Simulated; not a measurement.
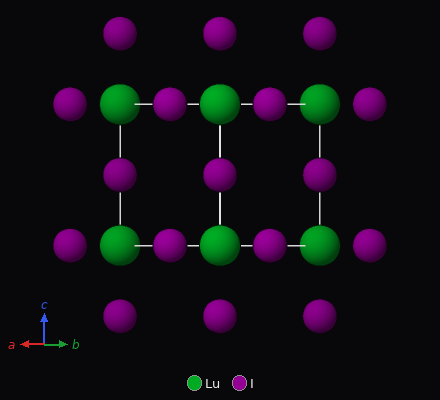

The structure, seen along [110]; the drawing may span several cells.

Given this structure, the input geometry of an electronic-structure calculation (not necessarily at equilibrium); the starting structure was generated, so it need not be a known form of this composition, written in its standard cell:

```cif
data_structure
_symmetry_space_group_name_H-M 'P 1'
_symmetry_Int_Tables_number 1
_cell_length_a 6.1220
_cell_length_b 6.1220
_cell_length_c 6.1220
_cell_angle_alpha 90.000
_cell_angle_beta 90.000
_cell_angle_gamma 90.000
_cell_volume 229.45
loop_
_atom_site_label
_atom_site_type_symbol
_atom_site_fract_x
_atom_site_fract_y
_atom_site_fract_z
_atom_site_occupancy
Lu1 Lu 0.00000 0.00000 0.00000 1
I1 I 0.50000 0.00000 0.00000 1
I2 I 0.00000 0.00000 0.50000 1
I3 I 0.00000 0.50000 0.00000 1
```

Q: What does the kinematic electron diffraction pattern along [110] look like at 80 kV (B = 0.5 Å²)?

A: The spots form a rectangular net whose two shortest vectors correspond to d = 6.12 Å and 4.33 Å, 90.0° apart. They are 0 0 1 and 1 -1 0 (itself too weak to see). The pattern has symmetry 2mm. Reflections such as 1 -1 0, 1 -1 -2, 1 -1 2 are allowed by the space group alone, but for these atoms absent or too weak to see.

Strongest reflections with d > 1.52 Å, one of each family (|F|² from tabulated Gaussian fits of the electron scattering factors, times a small damping for the curvature of the Ewald sphere):

```csv
hkl,d (Å),I (strongest = 100)
0 0 2,3.061,100
2 -2 0,2.164,57
0 0 1,6.122,50
2 -2 2,1.767,38
1 -1 1,3.535,28
0 0 4,1.530,27
```

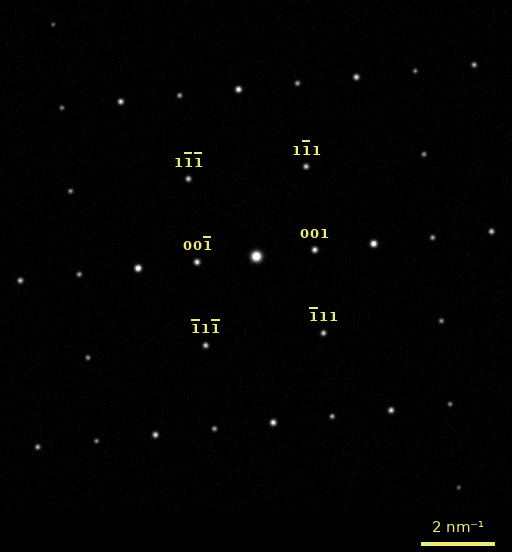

Calculated pattern, seen from the source side with [110] pointing towards the source.

The PBEsol single point behind this (4 atoms in its input) took 7.9 s on 4 threads (processor not recorded). The program was a development build.
